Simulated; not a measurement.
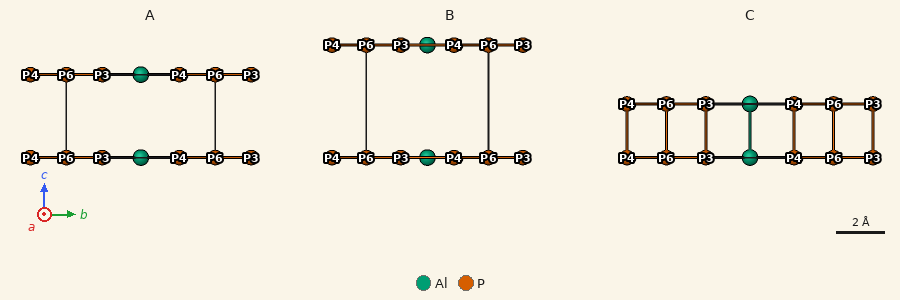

3 geometries from one relaxation of solid AlP5 (a generated structure, set up in P4/mmm) (coarse preliminary run), in shuffled order. Style: ball-and-stick. Shown: the cell of the calculation, along the a axis.

Level of theory: DFT PBE, scalar-relativistic, plane waves, PAW. Set-up: plane-wave cutoff 420 eV; k-point mesh 4 × 4 × 4; occupations gaussian; smearing width 0.1 eV; no spin polarisation; cell and atoms relaxed; force threshold 0.04 eV/Å; at most 70 steps.

Put them in the order of the run, from the start to the converged end.

Answer. B, A, C. They are steps 0, 10, 25, at +4695 meV per atom, +396 meV per atom relative to the last. The largest moves relative to the cell, 0.46 Å, are those of P atoms. Al stays in place. The volume changes by −10.6 %, with a = b 5.195 → 7.116 Å (+37.0 %), c 4.786 → 2.282 Å (−52.3 %). Among the contacts that change: P–P 4.786 → 2.282 Å, Al–Al 4.786 → 2.282 Å, P–P 2.269 → 3.759 Å, Al–P 1.605 → 2.658 Å. The space group stays P4/mmm (No. 123). The energy falls by 4695 meV per atom in 21 accepted moves (25 points after the start). The largest force component goes from 18 to 0.01 eV/Å. The pressure goes from 82.36 to 0.15 GPa. The line search rejected the trial steps at points 15, 19 of the run, counted from 0. At 2 points the geometry stayed and the basis and grid were re-selected for the new cell (energy shift of 75.2 meV per atom at most each time). Cost: 4.7 min on 1 thread of Intel(R) Xeon(R) Processor @ 2.50GHz (Skylake/Cascade Lake), on a shared host, peak memory 0.39 GiB.
